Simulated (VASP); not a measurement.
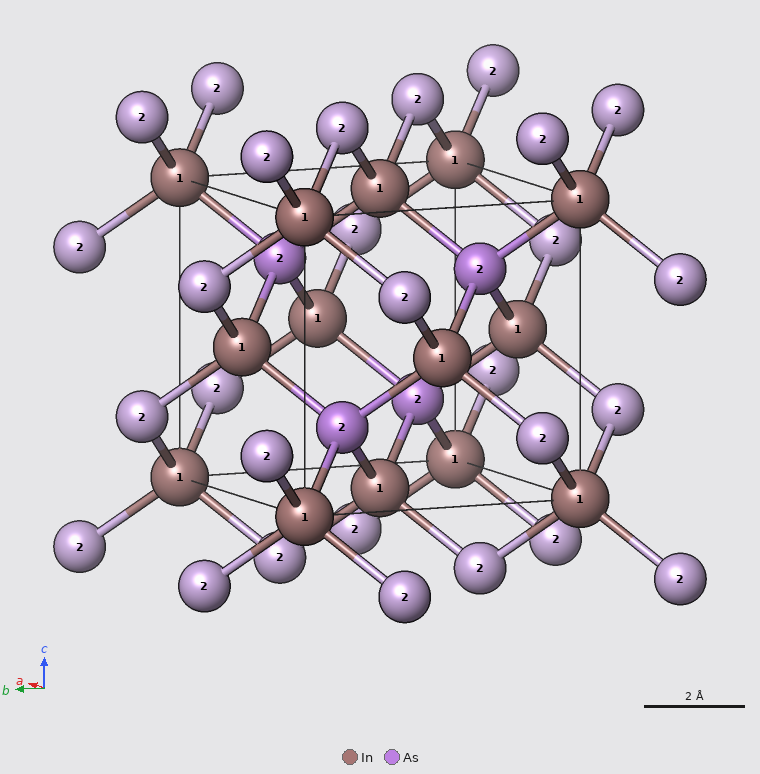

Figure 1. The structure as given in the input (ball-and-stick view of the cell 4 times as large as that of the calculation, set on its symmetry axes, seen at an oblique angle; neighbours outside the cell are drawn fainter; atoms are numbered from 1 in the order of the input).

# Run report: InAs, geometry relaxation (part 1 of 2)

InAs (F-43m, 2 atoms in the cell), computed with Kohn-Sham DFT of a periodic cell, PBEsol, VASP PAW PBE potentials, recommended, no spin polarisation (VASP 6.6.1).

### OSZICAR
```
N       E                     dE             d eps       ncg     rms          rms(c)
DAV:   1     0.114087423121E+03    0.11409E+03   -0.85539E+03   754   0.148E+03
DAV:   2    -0.112682846455E+00   -0.11420E+03   -0.11023E+03   779   0.330E+02
DAV:   3    -0.855898351603E+01   -0.84463E+01   -0.83287E+01   984   0.918E+01
DAV:   4    -0.877095910218E+01   -0.21198E+00   -0.21185E+00   859   0.165E+01
DAV:   5    -0.878093870067E+01   -0.99796E-02   -0.99791E-02  1096   0.322E+00    0.442E+00
DAV:   6    -0.851665599490E+01    0.26428E+00   -0.46761E-01  1136   0.139E+01    0.244E+00
DAV:   7    -0.848544729273E+01    0.31209E-01   -0.13352E-01  1032   0.401E+00    0.676E-01
DAV:   8    -0.848375895946E+01    0.16883E-02   -0.13126E-02   936   0.167E+00    0.213E-01
DAV:   9    -0.848399445455E+01   -0.23550E-03   -0.10574E-03   937   0.411E-01    0.112E-01
DAV:  10    -0.848404344095E+01   -0.48986E-04   -0.12119E-04  1137   0.153E-01    0.762E-02
DAV:  11    -0.848405913459E+01   -0.15694E-04   -0.46011E-05   824   0.966E-02    0.400E-02
DAV:  12    -0.848405915688E+01   -0.22286E-07   -0.46710E-06   844   0.214E-02    0.125E-02
DAV:  13    -0.848405915853E+01   -0.16514E-08   -0.98546E-07   929   0.722E-03
   1 F= -.84840592E+01 E0= -.84840140E+01  d E =-.848406E+01
       N       E                     dE             d eps       ncg     rms          rms(c)
DAV:   1    -0.857387279610E+01   -0.89814E-01   -0.22903E+00   954   0.337E+01    0.184E+00
DAV:   2    -0.849960595102E+01    0.74267E-01   -0.15513E-01   924   0.964E+00    0.685E-01
DAV:   3    -0.848650284241E+01    0.13103E-01   -0.42680E-02   994   0.465E+00    0.347E-01
DAV:   4    -0.848641662174E+01    0.86221E-04   -0.17116E-03   779   0.455E-01    0.245E-01
DAV:   5    -0.848617799856E+01    0.23862E-03   -0.17523E-04   933   0.137E-01    0.111E-01
DAV:   6    -0.848614486066E+01    0.33138E-04   -0.77404E-05  1078   0.102E-01    0.182E-02
DAV:   7    -0.848614515299E+01   -0.29233E-06   -0.85542E-06   965   0.533E-02    0.388E-03
DAV:   8    -0.848614531587E+01   -0.16288E-06   -0.13367E-06   949   0.246E-02    0.703E-04
DAV:   9    -0.848614530640E+01    0.94728E-08   -0.52557E-08   502   0.208E-03
   2 F= -.84861453E+01 E0= -.84861001E+01  d E =-.208615E-02
       N       E                     dE             d eps       ncg     rms          rms(c)
DAV:   1    -0.849518370035E+01   -0.90384E-02   -0.21448E-01   954   0.994E+00    0.591E-01
DAV:   2    -0.848787158924E+01    0.73121E-02   -0.15890E-02   929   0.322E+00    0.209E-01
DAV:   3    -0.848667348153E+01    0.11981E-02   -0.37437E-03   994   0.139E+00    0.115E-01
DAV:   4    -0.848666580342E+01    0.76781E-05   -0.14984E-04   789   0.129E-01    0.799E-02
DAV:   5    -0.848665168639E+01    0.14117E-04   -0.17896E-05   915   0.450E-02    0.319E-02
DAV:   6    -0.848665350829E+01   -0.18219E-05   -0.66971E-06  1143   0.322E-02    0.628E-03
DAV:   7    -0.848665263832E+01    0.86996E-06   -0.81727E-07   963   0.165E-02    0.114E-03
DAV:   8    -0.848665265334E+01   -0.15019E-07   -0.10313E-07   427   0.793E-03
   3 F= -.84866527E+01 E0= -.84866075E+01  d E =-.259349E-02
```

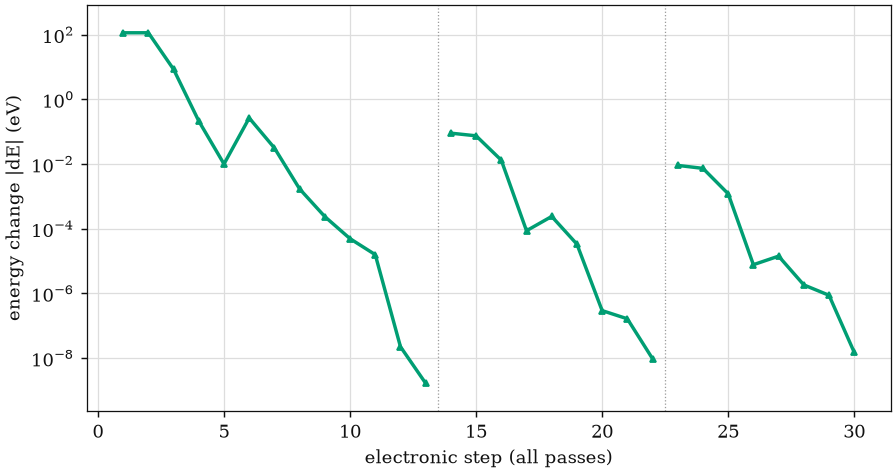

Figure 2. Convergence of the self-consistent field: energy change |dE| against the electronic step. Each stretch between dotted lines is the SCF of one geometry step of a relaxation. The 3 ionic steps take 8 to 13 electronic steps each. The density is held fixed in the first few steps, and dE rises again when its update begins.

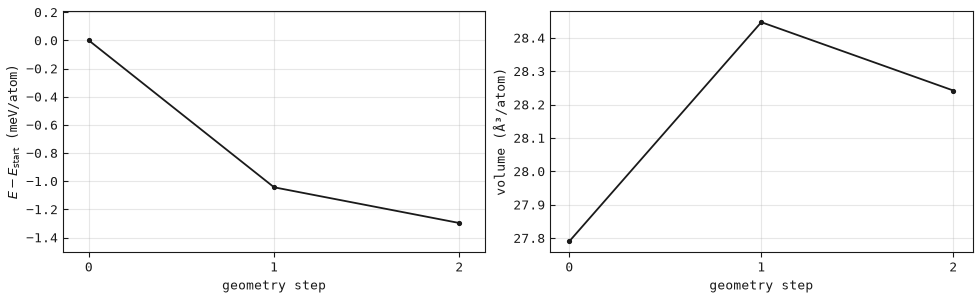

Figure 3. Progress of the relaxation, step by step (steps are counted from 0).

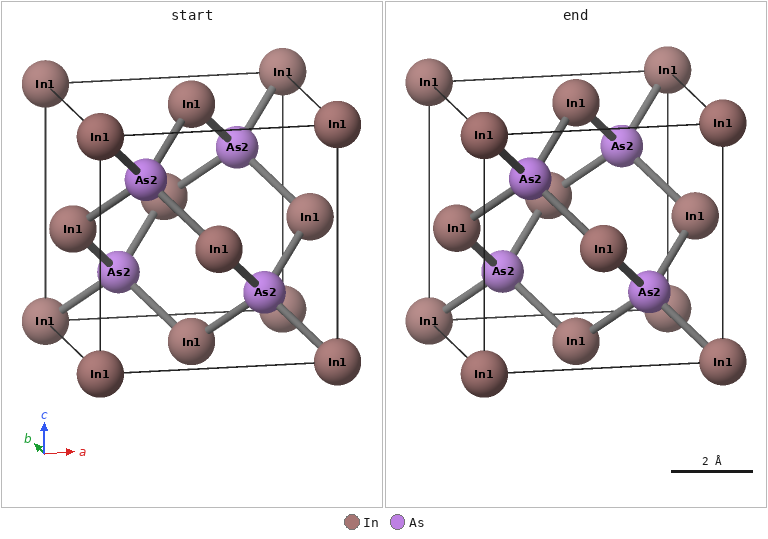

Figure 4. Before (left) and after (right) the relaxation, at one scale (ball-and-stick view of the cell 4 times as large as that of the calculation, set on its symmetry axes, seen slightly off an axis). The energy falls by 1.3 meV per atom in 2 geometry steps. All forces vanish by symmetry, so only the cell relaxes. No atom moves by more than 0.005 Å relative to the cell. Cell: a = b = c 6.058 → 6.091 Å (+0.5 %). Volume +1.6 %. Among the contacts that change: In1–As2 2.623 → 2.637 Å. The space group stays F-43m (No. 216). (Atoms are counted from 1 in the order of the input.)

### Parts of OUTCAR
```
SYSTEM = InAs
   PREC = Accurate
   ENCUT = 520
   EDIFF = 1E-7
   ISMEAR = 0
   LREAL = .False.
   LASPH = .True.
   NELM = 100
   ISIF = 3
   GGA = PS
   IBRION = 2
   NSW = 40
   EDIFFG = -0.01

 ion  position               nearest neighbor table
   1  0.000  0.000  0.000-   2 2.62   2 2.62   2 2.62   2 2.62
   2  0.250  0.250  0.250-   1 2.62   1 2.62   1 2.62   1 2.62

  LATTYP: Found a face centered cubic cell.
 ALAT       =     6.0580000000

  Lattice vectors:

 A1 = (   0.0000000000,   3.0290000000,   3.0290000000)
 A2 = (   3.0290000000,   0.0000000000,   3.0290000000)
 A3 = (   3.0290000000,   3.0290000000,   0.0000000000)

Analysis of symmetry for initial positions (statically):
=====================================================================
 Subroutine PRICEL returns:
 Original cell was already a primitive cell.

 Routine SETGRP: Setting up the symmetry group for a
 face centered cubic supercell.

 Subroutine GETGRP returns: Found 24 space group operations
 (whereof 24 operations were pure point group operations)
 out of a pool of 48 trial point group operations.

The static configuration has the point symmetry T_d .

Analysis of symmetry for dynamics (positions and initial velocities):
=====================================================================
 Subroutine PRICEL returns:
 Original cell was already a primitive cell.

 Routine SETGRP: Setting up the symmetry group for a
 face centered cubic supercell.

 Subroutine GETGRP returns: Found 24 space group operations
 (whereof 24 operations were pure point group operations)
 out of a pool of 48 trial point group operations.

The dynamic configuration has the point symmetry T_d .

 Subroutine INISYM returns: Found 24 space group operations
 (whereof 24 operations are pure point group operations),
 and found     1 'primitive' translations

----------------------------------------------------------------------------------------

                                     Primitive cell

  volume of cell :      55.5812

  direct lattice vectors                    reciprocal lattice vectors
     0.000000000  3.029000000  3.029000000    -0.165070981  0.165070981  0.165070981
     3.029000000  0.000000000  3.029000000     0.165070981 -0.165070981  0.165070981
     3.029000000  3.029000000  0.000000000     0.165070981  0.165070981 -0.165070981

  length of vectors
     4.283652880  4.283652880  4.283652880     0.285911325  0.285911325  0.285911325

  position of ions in fractional coordinates (direct lattice)
     0.000000000  0.000000000  0.000000000
     0.250000000  0.250000000  0.250000000

  ion indices of the primitive-cell ions
   primitive index   ion index
                 1           1
                 2           2

----------------------------------------------------------------------------------------

 KPOINTS: Automatic mesh

Automatic generation of k-mesh.
 Grid dimensions read from file:
 generate k-points for:    8    8    8

 Generating k-lattice:

  Cartesian coordinates                     Fractional coordinates (reciprocal lattice)
    -0.020633873  0.020633873  0.020633873     0.125000000  0.000000000  0.000000000
     0.020633873 -0.020633873  0.020633873     0.000000000  0.125000000  0.000000000
     0.020633873  0.020633873 -0.020633873     0.000000000  0.000000000  0.125000000

  Length of vectors
     0.035738916  0.035738916  0.035738916

  Shift w.r.t. Gamma in fractional coordinates (k-lattice)
     0.000000000  0.000000000  0.000000000

 Subroutine IBZKPT returns following result:
 ===========================================

 Found     29 irreducible k-points:

 Following reciprocal coordinates:
            Coordinates               Weight
  0.000000  0.000000  0.000000      1.000000
  0.125000  0.000000  0.000000      8.000000
  0.250000  0.000000  0.000000      8.000000
  0.375000  0.000000  0.000000      8.000000
  0.500000  0.000000  0.000000      4.000000
  0.125000  0.125000  0.000000      6.000000
  0.250000  0.125000  0.000000     24.000000
  0.375000  0.125000  0.000000     24.000000
  0.500000  0.125000  0.000000     24.000000
 -0.375000  0.125000  0.000000     24.000000
 -0.250000  0.125000  0.000000     24.000000
 -0.125000  0.125000  0.000000     12.000000
  0.250000  0.250000  0.000000      6.000000
  0.375000  0.250000  0.000000     24.000000
  0.500000  0.250000  0.000000     24.000000
 -0.375000  0.250000  0.000000     24.000000
 -0.250000  0.250000  0.000000     12.000000
  0.375000  0.375000  0.000000      6.000000
  0.500000  0.375000  0.000000     24.000000
 -0.375000  0.375000  0.000000     12.000000
  0.500000  0.500000  0.000000      3.000000
  0.375000  0.250000  0.125000     24.000000
  0.500000  0.250000  0.125000     48.000000
 -0.375000  0.250000  0.125000     24.000000
 [... further k-points ...]
   k-points           NKPTS =     29   k-points in BZ     NKDIM =     29   number of bands    NBANDS=     13
   number of dos      NEDOS =    301   number of ions     NIONS =      2
   total plane-waves  NPLWV =  32768
   dimension x,y,z NGX =    32 NGY =   32 NGZ =   32
   dimension x,y,z NGXF=    64 NGYF=   64 NGZF=   64
   ions per type =               1   1
   NGX,Y,Z   is equivalent  to a cutoff of  12.42, 12.42, 12.42 a.u.
   NGXF,Y,Z  is equivalent  to a cutoff of  24.84, 24.84, 24.84 a.u.
 SYSTEM =  InAs
   PREC   = accura    normal or accurate (medium, high low for compatibility)
   ISTART =      0    job   : 0-new  1-cont  2-samecut
   ICHARG =      2    charge: 1-file 2-atom 10-const
   ISPIN  =      1    spin polarized calculation?
   LNONCOLLINEAR =      F non collinear calculations
   LSORBIT =      F    spin-orbit coupling
   LASPH  =      T    aspherical Exc in radial PAW
   ENCUT  =  520.0 eV  38.22 Ry    6.18 a.u.   7.96  7.96  7.96*2*pi/ulx,y,z
   NELM   =    100;   NELMIN=  2; NELMDL= -5     # of ELM steps
   EDIFF  = 0.1E-06   stopping-criterion for ELM
   LREAL  =      F    real-space projection
   EDIFFG = -.1E-01   stopping-criterion for IOM
   NSW    =     40    number of steps for IOM
   IBRION =      2    ionic relax: 0-MD 1-quasi-New 2-CG
   NFREE  =      1    steps in history (QN), initial steepest desc. (CG)
   ISIF   =      3    stress and relaxation
   ISYM   =      2    0-nonsym 1-usesym 2-fastsym
   POTIM  = 0.5000    time-step for ionic-motion
   TEBEG  =    0.0;   TEEND  =   0.0 temperature during run
   PSTRESS=    0.0 pullay stress
   NELECT =      18.0000    total number of electrons
   NUPDOWN=      -1.0000    fix difference up-down
   EMIN   =  10.00;   EMAX   =-10.00  energy-range for DOS
   EFERMI =   0.00;   METHOD = LEGACY
   ISMEAR =     0;   SIGMA  =   0.03  broadening in eV -4-tet -1-fermi 0-gaus
   EFERMI_NEDOS =   21; number of points for ismear=-14 and -15
   IALGO  =     38    algorithm
   IMIX   =      4    mixing-type and parameters
     AMIX     =   0.40;   BMIX     =  1.00
     AMIX_MAG =   1.60;   BMIX_MAG =  1.00
  volume/ion in A,a.u.               =      27.79       187.54
  Fermi-wavevector in a.u.,A,eV,Ry     =   1.124233  2.124493 17.196406  1.263900
  Thomas-Fermi vector in A             =   2.260904
   LORBIT       =      0    0 simple, 1 ext, 2 COOP (PROOUT), +10 PAW based schemes
   GGA     = PS    functional components
   LHFCALC =     F    Hartree Fock is set to
   AEXX    =    0.0000 exact exchange contribution
   IVDW    =     0    specifies the selected vdW correction
   LEPSILON=     F    determine dielectric tensor
   LRPA    =     F    only Hartree local field effects (RPA)
 conjugate gradient relaxation of ions
 non-spin polarized calculation
 Gauss-broadening in eV      SIGMA  =   0.03
  energy-cutoff  :      520.00
  volume of cell :       55.58
 maximum number of plane-waves:      1524
   NGX = 15   NGY = 15   NGZ = 15

--------------------------------------- Ionic step        1  -------------------------------------------

 number of electron      17.9999990 magnetization

 Free energy of the ion-electron system (eV)
  ---------------------------------------------------
  ext. energy  EPLUGINS =         0.00000000
  ---------------------------------------------------
  free energy    TOTEN  =        -8.48405916 eV

  energy without entropy =       -8.48396877  energy(sigma->0) =       -8.48401396

 E-fermi :   4.3286     XC(G=0):  -9.2599     alpha+bet :-10.0499

 val. band max:        4.3194324682   @ k =   0.0000   0.0000   0.0000
 cond. band min:       5.1811313973   @ k =   0.5000   0.0000   0.0000
 fundamental gap:      0.8616989291
 Fermi energy:         4.3285695145
```

Run time: the PBEsol cell relaxation behind this (2 atoms in its input) took 31 s of wall time on one MPI rank of Intel Xeon Platinum 8488C (Sapphire Rapids). The command was `mpirun -np 1 vasp_std > vasp.out`. The host was shared, so the time is rough.
